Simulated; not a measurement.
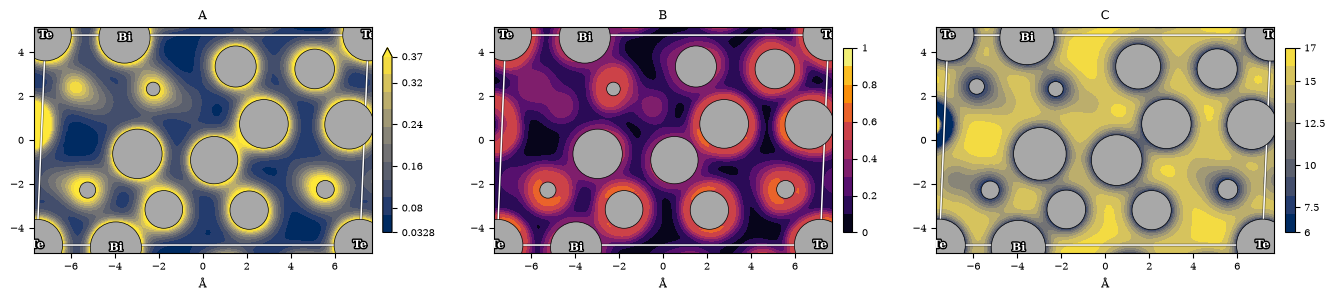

Bi2Te3: 3 fields on the (011) plane of the conventional cell, with unlabelled colour scales. Grey discs cover the atomic cores.

Space group C2/m; a generated structure, not necessarily the stable one; computed pressure about 12 GPa in this cell.

Method: DFT LDA, scalar-relativistic, plane waves, PAW.

Q: The panels show electron localisation function, electrostatic potential energy of an electron and valence pseudo-density in some order. Assign them.

A: Panel A: valence pseudo-density. Panel B: electron localisation function. Panel C: electrostatic potential energy of an electron (low next to the atoms, rising into the space between them).

The LDA cell relaxation behind this (10 atoms in its input) took 11 min of wall time on 4 threads of Intel Xeon at 2.7 GHz, with a peak memory of 1.7 GiB. The host was shared, so the time is rough. The program was a development build.
